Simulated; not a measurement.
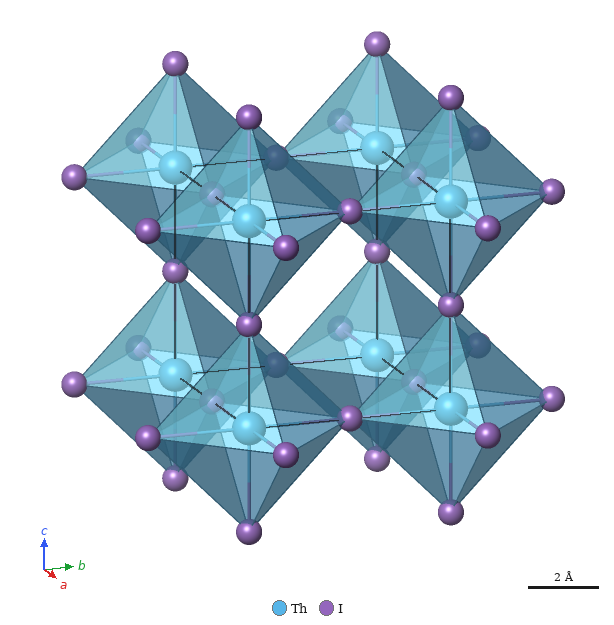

Drawn in the polyhedral manner and seen slightly off an axis. The parallelepiped is the conventional unit cell. Some atoms of the next cells are drawn as well.

ThI3, ReO₃ type, space group Pm-3m (No. 221), a = 6.177 Å, b = 6.177 Å, c = 6.177 Å, α = 90.00°, β = 90.00°, γ = 90.00°. It goes back to a structure type filled with these elements by a generator (whether the compound takes this form wasn't checked). Earlier steps of the study may have refined or changed the cell and positions. It was run through an electronic-structure code as a DFT input.

This one geometry was computed with an electronic-structure code (DFT, plane waves, PAW) at five levels of theory: PBEsol, PBE, LDA, r2SCAN and PBE with spin-orbit coupling.

### Which level gives the highest pressure at this volume, and what does that say about its equilibrium volume?

Highest: PBE (0.0 GPa), r2SCAN (0.0 GPa) and PBE with spin-orbit coupling (0.1 GPa), which points to the largest equilibrium volume. Lowest, with the smallest volume: LDA (-1.8 GPa). Levels within 0.5 GPa of each other can't be told apart.

### How does the band gap change with the level of theory?

All levels give a metal.

### Collect the results in a table.

| level | cutoff (eV) | k-mesh of the run's cell | gap (eV) | pressure (GPa) |
| --- | --- | --- | --- | --- |
| PBEsol | 420 | 6×6×6 | metal | -1.1 |
| PBE | 420 | 6×6×6 | metal | 0.0 |
| LDA | 420 | 6×6×6 | metal | -1.8 |
| r2SCAN | 500 | 6×6×6 | metal | 0.0 |
| PBE with spin-orbit coupling | 420 | 6×6×6 | metal | 0.1 |

Gaps are taken on the k-mesh, the band path or extra points of each run.

Wall times with 4 atoms in the input: LDA single point, 6.1 s; PBEsol single point, 6.1 s; r2SCAN single point, 15 s; PBE single point, 36 s; PBE single point with spin-orbit coupling, 62 s. They ran on 2 threads of Arm Neoverse V2. Launch command: `dft run input.yaml --threads 2 --pin off --max-ram 3072MiB --backend cpu --events-out ev --progress --plain --runs-dir out`. The times give a sense of scale, and aren't a controlled comparison. The hosts were shared with other jobs. The program was a development build.
